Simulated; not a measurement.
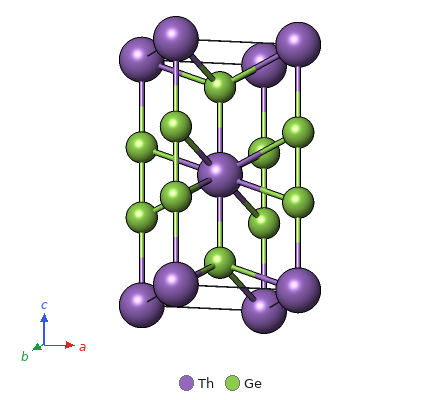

The structure; the drawing may span several cells.

Structure (in its standard cell), coordinates from a relaxation at fixed volume with the program, DFT LDA, scalar-relativistic, plane waves, PAW; the starting structure was generated, so it need not be a known form of this composition:

```cif
data_structure
_symmetry_space_group_name_H-M 'I4/mmm'
_symmetry_Int_Tables_number 139
_cell_length_a 4.1849
_cell_length_b 4.1849
_cell_length_c 8.2144
_cell_angle_alpha 90.000
_cell_angle_beta 90.000
_cell_angle_gamma 90.000
_cell_volume 143.86
loop_
_atom_site_label
_atom_site_type_symbol
_atom_site_symmetry_multiplicity
_atom_site_Wyckoff_symbol
_atom_site_fract_x
_atom_site_fract_y
_atom_site_fract_z
_atom_site_occupancy
Th1 Th 2 a 0.00000 0.00000 0.00000 1
Ge1 Ge 4 e 0.00000 0.00000 0.35716 1
```

**Predict the [001] zone-axis pattern (100 kV, kinematic, B = 1 Å²).**

The spots form a square net with both shortest vectors at d = 2.96 Å, 90.0° apart. They are 1 -1 0 and 1 1 0. The pattern has symmetry 4mm. The lattice centring (I) removes all reflections that break h + k + l = 2n.

Strongest reflections with d > 0.91 Å, one of each family (|F|² from tabulated Gaussian fits of the electron scattering factors, times a small damping for the curvature of the Ewald sphere):

| hkl | d (Å) | I (strongest = 100) |
| --- | --- | --- |
| 1 1 0 | 2.959 | 100 |
| 2 0 0 | 2.092 | 52 |
| 2 2 0 | 1.480 | 23 |
| 3 1 0 | 1.323 | 17 |
| 4 0 0 | 1.046 | 8 |
| 3 3 0 | 0.986 | 7 |

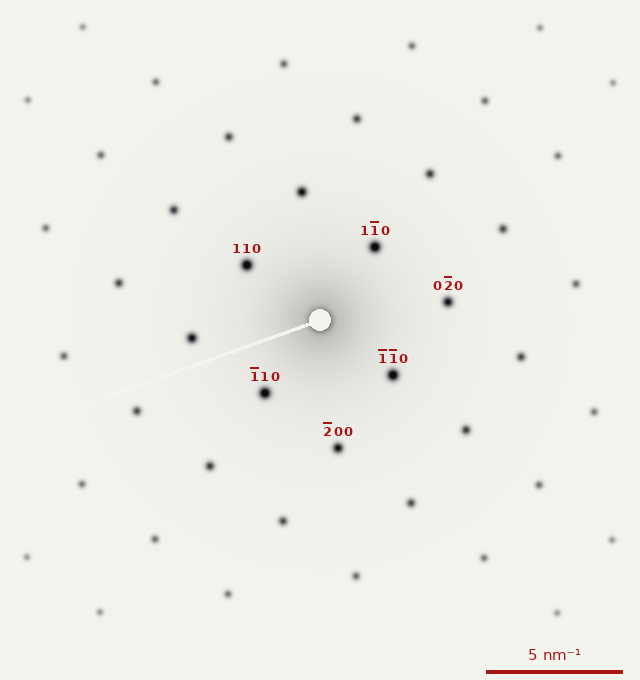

Calculated pattern, seen from the source side with [001] pointing towards the source.

Run time: the LDA fixed-volume relaxation behind this (3 atoms in its input) took 33 s of wall time on 4 threads (processor not recorded). Command: `dft run input.yaml --threads 4 --pin off --max-ram 4096MiB --backend cpu --events-out ev --progress --plain --runs-dir out`. The program was a development build.
